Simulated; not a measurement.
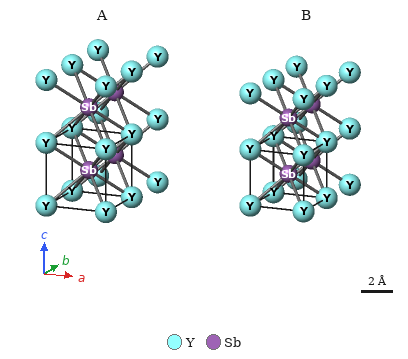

Two geometries of solid YSb (built on the CsCl type), drawn at one scale. One is the start of a relaxation, the other its converged end. The picture is a ball-and-stick view of the cell of the calculation, repeated 1 × 2 × 2 with one cell outlined, seen slightly off an axis.

Method: DFT, PBEsol, plane waves, PAW. (plane-wave cutoff 420 eV; k-point mesh 6 × 6 × 6; occupations fermi dirac; smearing width 0.03 eV; no spin polarisation; cell and atoms relaxed; force threshold 0.01 eV/Å; at most 120 steps)

**Which one is relaxed?**

Structure B is the relaxed one. The atoms keep their places relative to the cell (all moves are under 0.005 Å). The drawn cell changes as follows: a = b = c 4.195 → 3.750 Å (−10.6 %); the volume changes by −28.6 %. Some distances before and after: Sb–Y 3.633 → 3.247 Å. The space group stays Pm-3m (No. 221). Over 4 accepted moves (5 points after the start) the energy falls by 1.030 eV per cell of the calculation. All forces vanish by symmetry, so only the cell relaxes. Pressure: −11.67 GPa at the start and −0.05 GPa at the end. At 1 point the geometry stayed and the basis and grid were re-selected for the new cell (energy shift of 1.6 meV per cell of the calculation at most each time). The run took 10 s on 2 threads of Intel(R) Xeon(R) Processor @ 2.50GHz (Skylake/Cascade Lake) (shared host), peak memory 0.38 GiB.
